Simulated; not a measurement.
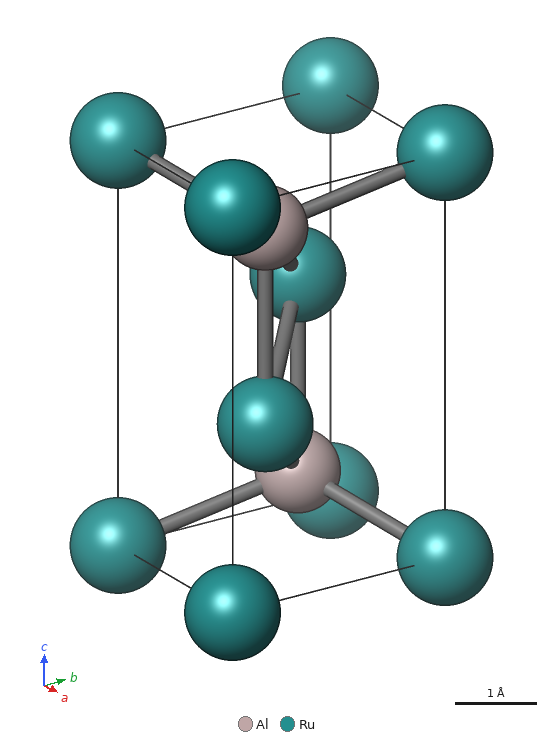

Shown here is a ball-and-stick view of the crystal, taken slightly off an axis. The frame is the conventional unit cell; atoms at its boundary are shown with their periodic copies. Cell: a = 4.11 Å, b = 4.11 Å, c = 5.13 Å, α = 90.00°, β = 90.00°, γ = 120.00°.

The cell started as a structure type filled with these elements by a generator (whether the compound takes this form wasn't checked). Earlier steps of the study may have refined or changed the cell and positions. It went into a calculation with the program.

Notes on the structure:

Answer. Its composition is Al₂Ru₃. It belongs to space group P-3m1 (No. 164) and has a primitive hexagonal lattice. There are 5 atoms in the cell: 2 Al, 3 Ru. Neighbours within bonding distance: Al 11 and Ru 6 to 8 (mean 7.3). Some metal-metal contacts may not be counted.

The numbers come from DFT PBE, scalar-relativistic, plane waves, PAW, using plane waves up to 420 eV, k-grid 12×12×8, Gaussian smearing of 0.1 eV, no spin polarisation.

Is the electronic structure metallic or gapped?

Answer. No gap: in this calculation bands cross the Fermi level.

State the Bader charges by element.

Answer. Al +1.90 e; Ru -1.79 to -1.01 e.

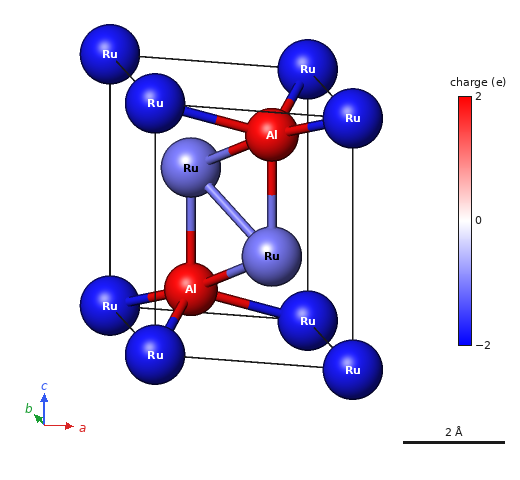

The atoms coloured by those charges. The run's cell of 5 atoms is drawn.

Is this an equilibrium geometry for the method given?

Answer. Yes. The largest force is 0.01 eV/Å. The pressure is 0.0 GPa, close to zero.

The PBE single point behind this (5 atoms in its input) took 95 s (wall time) on one thread of Arm Neoverse V1, with a peak memory of 0.64 GiB. Launch command: `dft run input.yaml --threads 1 --pin off --max-ram 2560MiB --backend cpu --events-out ev --progress --plain --runs-dir out`. The host was shared, so the time is rough. The program was a development build.
